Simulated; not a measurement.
YSb, as given below.

```
Y Sb
1.0
     4.37409    0.00000    0.00000
    -2.18704    3.78807    0.00000
     0.00000    0.00000   14.47993
Y Sb
4 4
Direct
  0.00000 0.00000 0.00000
  0.33333 0.66667 0.25000
  0.00000 0.00000 0.50000
  0.66667 0.33333 0.75000
  0.66667 0.33333 0.12272
  0.66667 0.33333 0.37728
  0.33333 0.66667 0.62272
  0.33333 0.66667 0.87728
```

Structure used: the geometry relaxed with DFT PBE, scalar-relativistic, plane waves, PAW; the starting structure was generated, so it need not be a known form of this composition.

Q: Predict the first 5 clear peaks of the X-ray G(r) with σ = 0.07 Å, and name the atom pairs.

A: 1. 3.11 Å: Y–Sb at 3.09–3.13 Å
2. 3.69 Å: Sb–Sb at 3.69 Å
3. 4.37 Å: Sb–Sb at 4.36–4.37 Å; Y–Y at 4.37–4.41 Å
4. 5.37 Å: Y–Sb at 5.35–5.40 Å
5. 5.72 Å: Sb–Sb at 5.72 Å

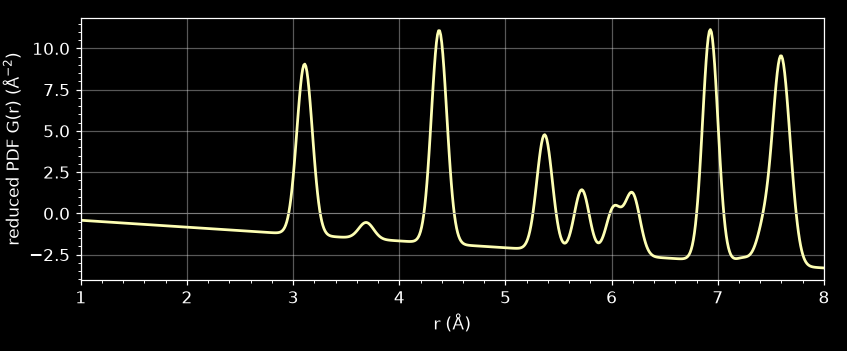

The curve is a calculated X-ray PDF: distances of the static structure, each pair weighted by the product of the atomic numbers (X-ray weights at Q = 0), broadened by Gaussians with σ = 0.07 Å, damped by exp(−(Q_damp r)²/2) with Q_damp = 0.020 Å⁻¹.

Run time: the PBE cell relaxation behind this (8 atoms in its input) needed 3 min (wall time) on one thread of Arm Neoverse V1, with a peak memory of 0.72 GiB. Launch command: `dft run input.yaml --threads 1 --pin off --max-ram 2560MiB --backend cpu --events-out ev --progress --plain --runs-dir out`. The host was shared with other jobs. The program was a development build.
